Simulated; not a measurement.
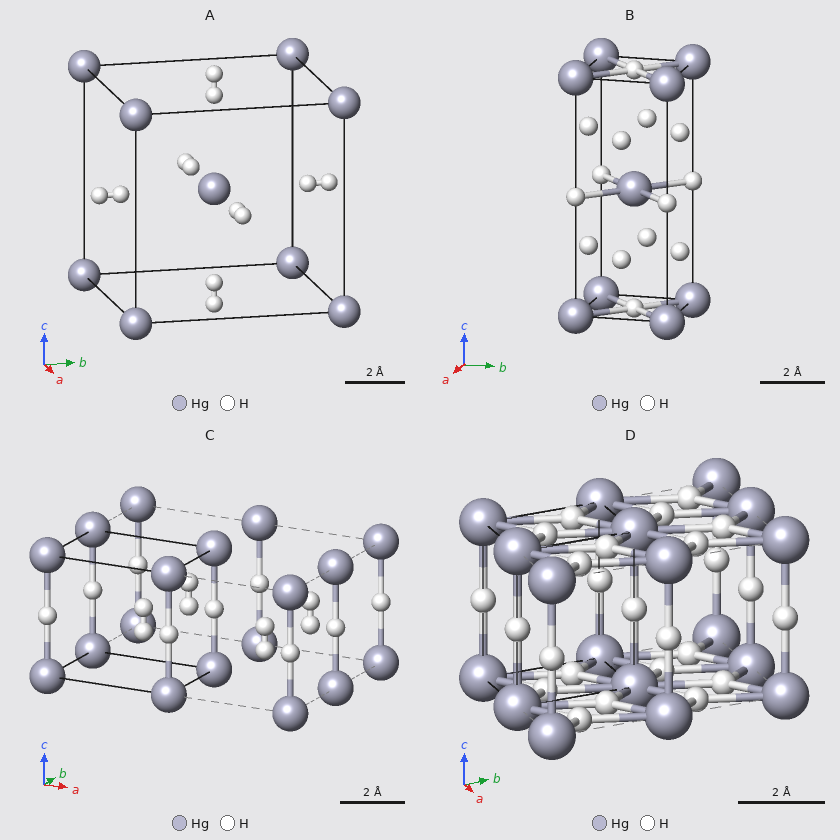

Four structures of HgH₃, each relaxed to rest (conventional cells in solid outline, small ones repeated, each panel with its own scale). Method: DFT PBE, scalar-relativistic, plane waves, PAW, without spin polarisation.

Question: What are the structures shown?

Answer: A: 8 atoms a cell on a primitive cubic lattice, Pm-3m; B: 8 atoms a cell on a body-centred tetragonal lattice, I4/mmm; C: 4 atoms a cell on a primitive hexagonal lattice, P-6m2; D: 4 atoms a cell on a primitive hexagonal lattice, P6/mmm.

Question: Rank them by energy, lowest first.

Answer: A, then C (+185 meV/atom), D (+729 meV/atom) and B (+1027 meV/atom), energies at zero smearing.

Question: Collect the results in a table.

Answer:
| panel | structure | E − E(lowest) (meV/atom) | volume (Å³/atom) | gap (eV) |
| --- | --- | --- | --- | --- |
| A | Pm-3m | 0 | 50.6 | 4.95 |
| C | P-6m2 | 185 | 24.2 | metal |
| D | P6/mmm | 729 | 11.0 | metal |
| B | I4/mmm | 1027 | 8.7 | metal |

Some of these may be structure types tried for this composition rather than known phases, and the most stable form need not be among them. Gaps are taken on the k-mesh, the band path or extra points of each run.

Wall time of the runs: PBE relaxation (8 atoms), 14 s; PBE cell relaxation (3 runs, 4 atoms), 15 to 77 s each. They ran on one thread of Intel Xeon Platinum 8488C (Sapphire Rapids). The times give a sense of scale, and aren't a controlled comparison. The hosts were shared with other jobs. The program was a development build.
